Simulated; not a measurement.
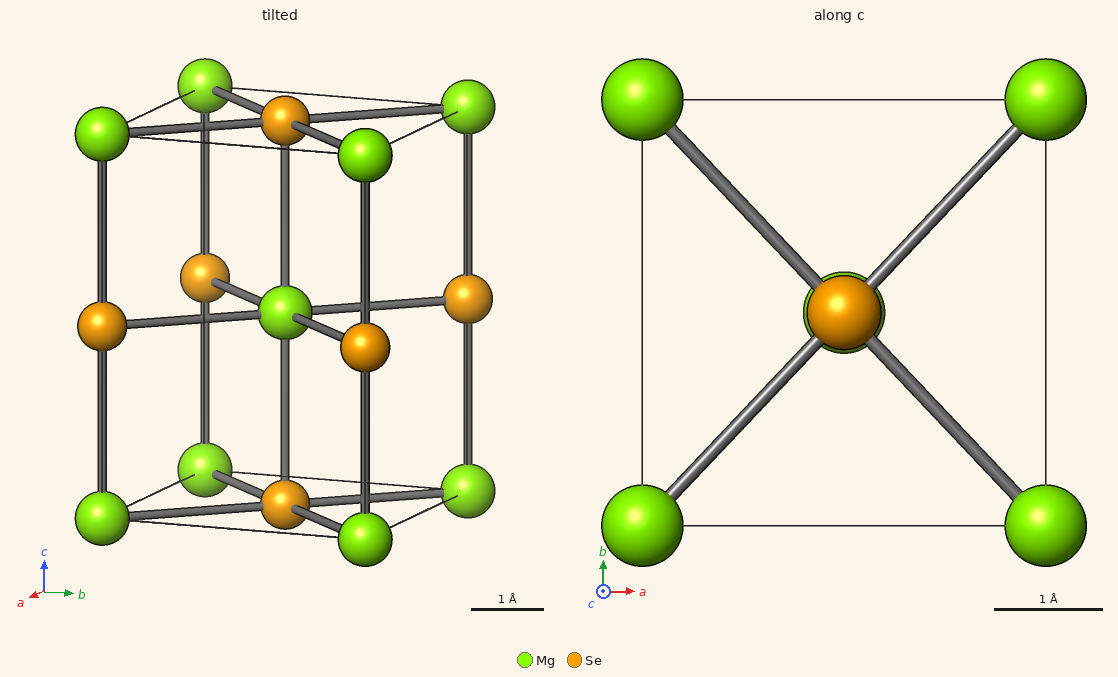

The crystal in a ball-and-stick representation, seen slightly off an axis and along the c axis. Atoms at the boundary of the conventional unit cell (the box) are drawn once for each face, edge or corner they touch.

MgSe, space group Immm (No. 71), a = 3.763 Å, b = 3.976 Å, c = 5.473 Å, α = 90.00°, β = 90.00°, γ = 90.00°. The structure was taken from a structure type filled with these elements by a generator (whether the compound takes this form wasn't checked). The cell was then strained or its atoms displaced on purpose. The program was used for an electronic-structure calculation on it.

This one geometry was computed with an electronic-structure code (DFT, plane waves, PAW) at three levels of theory: PBE, HSE06 and r2SCAN. It was relaxed with r2SCAN and then strained.

### How does the band gap change with the level of theory?

PBE: a gap of 1.45 eV, indirect; r2SCAN: a gap of 2.10 eV, indirect; HSE06: a gap of 2.29 eV, indirect.

### Collect the results in a table.

| level | cutoff (eV) | k-mesh of the run's cell | gap (eV) | pressure (GPa) |
| --- | --- | --- | --- | --- |
| PBE | 420 | 8×8×8 | 1.45 | 1.3 |
| HSE06 | 420 | 6×6×6 | 2.29 | -0.2 |
| r2SCAN | 500 | 8×8×8 | 2.10 | 0.0 |

Gaps are taken on the k-mesh, the band path or extra points of each run.

Wall time of the runs with 2 atoms in the input: PBE single point, 1.1 s; r2SCAN single point, 2.2 s; HSE06 single point, 24 s. They ran on 4 threads (processor not recorded). Each time covers all that its run computed. The program was a development build.
